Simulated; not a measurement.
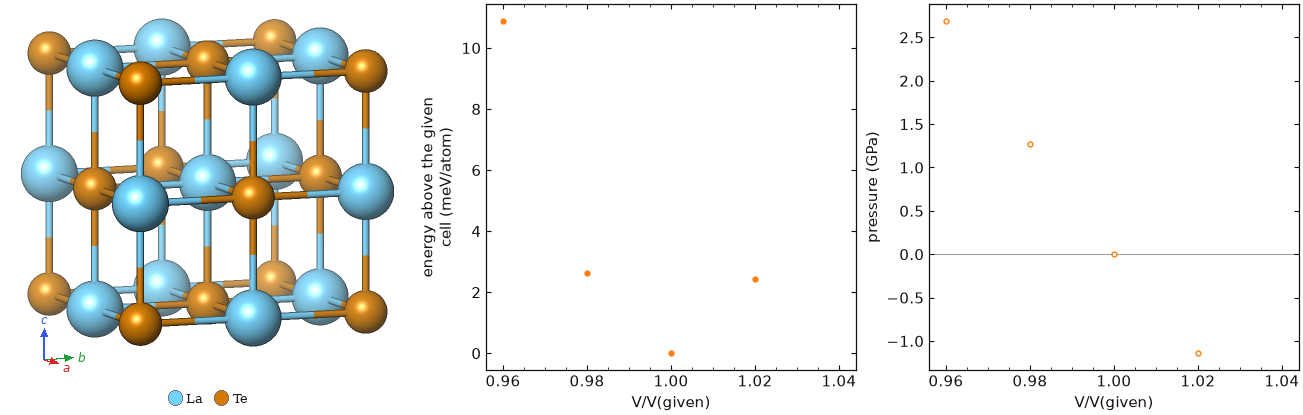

The plot gives the computed energy above the given cell and pressure against V/V(given) for LaTe, space group Fm-3m (No. 225) (cell built by us, not taken from a database). The conventional cell is drawn beside the plot.

Cell as given: a = 4.564 Å, b = 4.564 Å, c = 4.564 Å, α = 60.00°, β = 60.00°, γ = 60.00°; 2 atoms.

Calculation: plane-wave density functional theory, PAW datasets, Gaussian smearing 0.05 eV: equation of state, the given cell scaled in volume with shape and atoms relaxed at each volume (as far as symmetry leaves them free); third-order Birch-Murnaghan fit. Level: HSE06, no spin polarisation.

```
    setting   value
    PAW set  soft_2
wave cutoff  420 eV
     k mesh   6×6×6
```

V(given) is 33.60 Å³/atom.

The point at V/V(given) 1.04 is left out of the plot. What does the calculation give there?

```csv
V/V(given),energy above the given cell (meV/atom),pressure (GPa)
1.04,9.40,-2.163
```

Keep in mind: filled bands differ between k-points; stress loosely converged; the mesh of this hybrid run is coarse for a metal.

Run times: 5 of the runs behind this (HSE06 single point; inputs of 2 atoms) needed 23 s to 2.6 min of wall time each (median 24 s), on 4 threads of Arm Neoverse V2. The hosts were shared with other jobs. The program was a development build.
